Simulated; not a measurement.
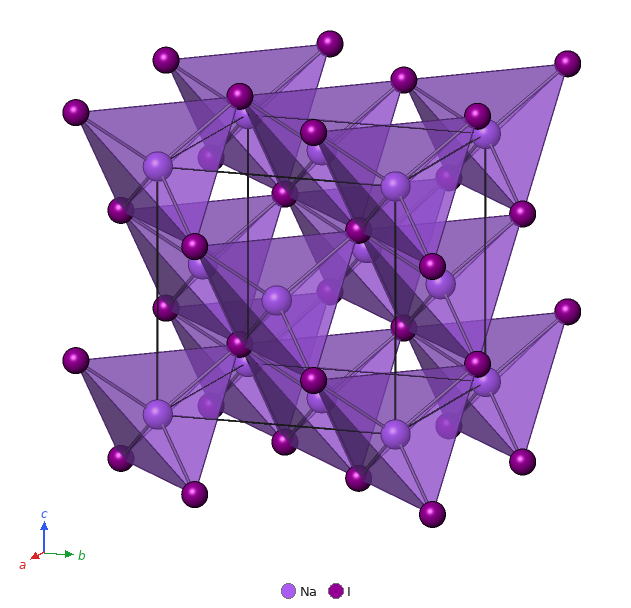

View slightly off an axis, drawn as a polyhedral model. The frame is the conventional unit cell; atoms at its boundary are shown with their periodic copies. Some atoms of the next cells are drawn as well.

NaI, zinc blende (sphalerite type), space group F-43m (No. 216), a = 7.086 Å, b = 7.086 Å, c = 7.086 Å, α = 90.00°, β = 90.00°, γ = 90.00°. Starting structure: a structure type filled with these elements by a generator (whether the compound takes this form wasn't checked). Earlier steps of the study, as a rule a relaxation of our own, may have changed the cell and positions, so they can lie some per cent off the listed ones. The program was used for an electronic-structure calculation on it.

This one geometry was computed with an electronic-structure code (DFT, plane waves, PAW) at six levels of theory: dielectric-dependent PBE0 (fraction 1/eps_inf of PBE), Hartree-Fock, LC-wPBE, PBE, PBE0 and HSE06. It was relaxed beforehand with r2SCAN.

### How does the band gap change with the level of theory?

PBE: a gap of 3.83 eV, direct; HSE06: a gap of 4.81 eV, direct; PBE0: a gap of 5.51 eV, direct; dielectric-dependent PBE0 (fraction 1/eps_inf of PBE): a gap of 6.42 eV, direct; LC-wPBE: a gap of 9.65 eV, direct; Hartree-Fock: a gap of 10.50 eV, direct.

### Collect the results in a table.

| level | cutoff (eV) | k-mesh of the run's cell | gap (eV) | pressure (GPa) |
| --- | --- | --- | --- | --- |
| dielectric-dependent PBE0 (fraction 1/eps_inf of PBE) | 420 | 4×4×4 | 6.42 | 0.1 |
| Hartree-Fock | 420 | 4×4×4 | 10.50 | 1.2 |
| LC-wPBE | 420 | 4×4×4 | 9.65 | 0.0 |
| PBE | 420 | 6×6×6 | 3.83 | 0.4 |
| PBE0 | 420 | 4×4×4 | 5.51 | 0.2 |
| HSE06 | 420 | 4×4×4 | 4.81 | 0.2 |

Gaps are taken on the k-mesh, the band path or extra points of each run.

Run times: 6 timed runs behind this (inputs of 2 atoms) took 1.5 to 23 s of wall time each (median 19 s), on 2 threads of Intel Xeon 6975P-C (Granite Rapids). Among them: PBE band structure, 1.5 s; LC-wPBE single point, 13 s; HSE06 single point, 18 s; PBE0 single point, 20 s. Launch command: `dft run input.yaml --threads 2 --pin off --max-ram 2211MiB --backend cpu --events-out ev --progress --plain --runs-dir out`. The times give a sense of scale, and aren't a controlled comparison. The hosts were shared, and the program was a development build.
